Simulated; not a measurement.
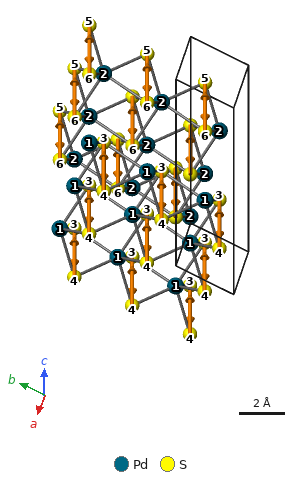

This is a relaxation of crystalline PdS₂ (built on the 2H (MoS2) bulk type). The starting structure is drawn; orange arrows show the displacements (the part carried along by the change of the cell is left out), 10 times their true length.

The picture is a ball-and-stick view of the cell of the calculation, repeated 3 × 3 × 1 with one cell outlined, seen from a free direction.

The calculation used DFT, r2SCAN+rVV10, plane waves, PAW. Settings: plane-wave cutoff 500 eV; k-point mesh 12 × 12 × 2; occupations fermi dirac; smearing width 0.03 eV; no spin polarisation; cell and atoms relaxed; force threshold 0.01 eV/Å; at most 120 steps.

> Atoms of which element are displaced furthest, and by how much?

Sulfur: up to 0.22 Å, against 0.00 Å for palladium.

> What happened in the run?

The largest moves relative to the cell, 0.22 Å, are those of S3, S4, S5 and S6. S4 goes along +c. Pd stays in place. The volume changes by +16.8 %, with a = b 3.467 → 3.867 Å (+11.6 %), c 10.256 → 9.628 Å (−6.1 %). Near-neighbour distances that change, for instance: S3–S4 2.689 → 2.082 Å, Pd1–S3 2.411 → 2.464 Å. New bonds form: S3–S4 (2.69 → 2.08 Å), S5–S6 (2.69 → 2.08 Å). Among the angles between lasting bonds that change: S3–Pd1–S3 91.9° → 103.4°, Pd1–S3–Pd1 91.9° → 103.4°, S3–Pd1–S4 131.0° → 126.1°. The space group stays P6_3/mmc (No. 194). Over 9 accepted moves (11 points after the start) the energy falls by 82.8 meV per atom. Largest force component: 0.14 eV/Å at the start, 0.00063 eV/Å at the end. Pressure: 2.58 GPa at the start and −0.01 GPa at the end. The line search rejected the trial step at point 7 of the run, counted from 0. At 1 point the geometry stayed and the basis and grid were re-selected for the new cell (energy shift of 1.8 meV per atom at most each time). The run took 2 min on 2 threads of Arm Neoverse V2, with other jobs on the host, peak memory 0.86 GiB.
